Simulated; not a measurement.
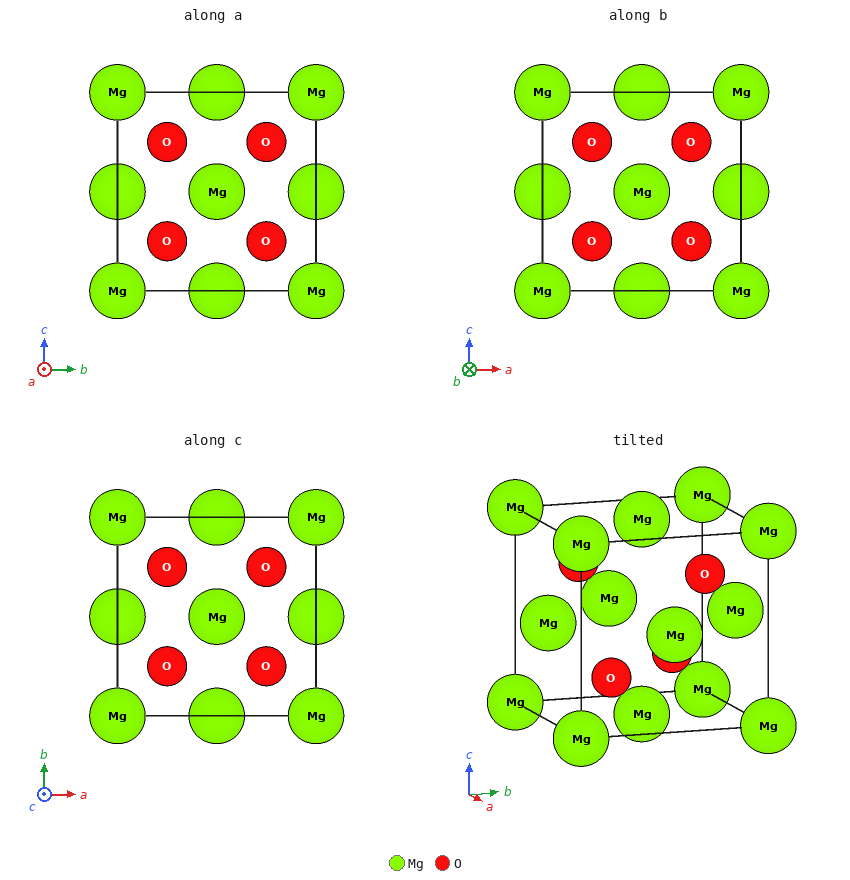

Shown here is a spheres-only view of the crystal, taken along the a axis, along the b axis, along the c axis and slightly off an axis. Thin lines show the conventional unit cell, with boundary atoms drawn in all their periodic places.

Lattice parameters: a = 4.612 Å, b = 4.612 Å, c = 4.612 Å, α = 90.00°, β = 90.00°, γ = 90.00°.

### Transcribe the picture into a table of Wyckoff sites.

Space group F-43m (No. 216).
```csv
atom,site,x,y,z
Mg,4a,0.0000,0.0000,0.0000
O,4d,0.2500,0.2500,0.7500
```

The initial geometry was a structure type filled with these elements by a generator (whether the compound takes this form wasn't checked). A relaxation with the program, DFT PBE, scalar-relativistic, plane waves, PAW gave the geometry drawn.

Cost: the PBE cell relaxation behind this (2 atoms in its input) needed 2.6 s (wall time) on one thread of Arm Neoverse V1, with a peak memory of 0.27 GiB. The host was shared, so the time is rough. The program was a development build.
